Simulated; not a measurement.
Consider TbBi.

```cif
data_structure
_symmetry_space_group_name_H-M 'P 1'
_symmetry_Int_Tables_number 1
_cell_length_a 4.4099
_cell_length_b 4.4142
_cell_length_c 4.4295
_cell_angle_alpha 90.509
_cell_angle_beta 119.414
_cell_angle_gamma 119.458
_cell_volume 61.73
loop_
_atom_site_label
_atom_site_type_symbol
_atom_site_fract_x
_atom_site_fract_y
_atom_site_fract_z
_atom_site_occupancy
Tb1 Tb 0.01076 0.97914 0.98827 1
Bi1 Bi 0.06939 0.55962 0.60763 1
```

Space group P1; a generated structure, not necessarily the stable one; computed pressure about 8 GPa in this cell; the SCF solution may not be the lowest one; Hubbard U of 4.74 eV on Tb f only; site moments Tb: +6.0 μB in one cell of 2 atoms, with smaller moments on Bi (up to −0.05 μB) (parallel main moments, as the calculation's own cell holds one site of this kind); spin-polarised.

The calculation used DFT, PAW plane waves, r2SCAN+U.

What can the converged electron localisation function tell about the bonding?

Answer. Tb–Bi (2.68 Å): the ELF is about 0.35 at the midpoint.
Tb–Bi (3.00 Å): the ELF peaks at about 0.55 in the valence shell of Bi, 1.3 Å from its nucleus, and drops to about 0.20 between the two atoms; no localised pair shows between them.

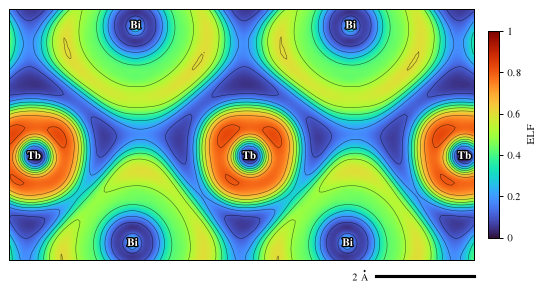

Computed electron localisation function on the (011̄) plane of the conventional cell. 

The run behind this (2 atoms in its input) took 2.3 min on one thread (processor not recorded). The program was a development build.
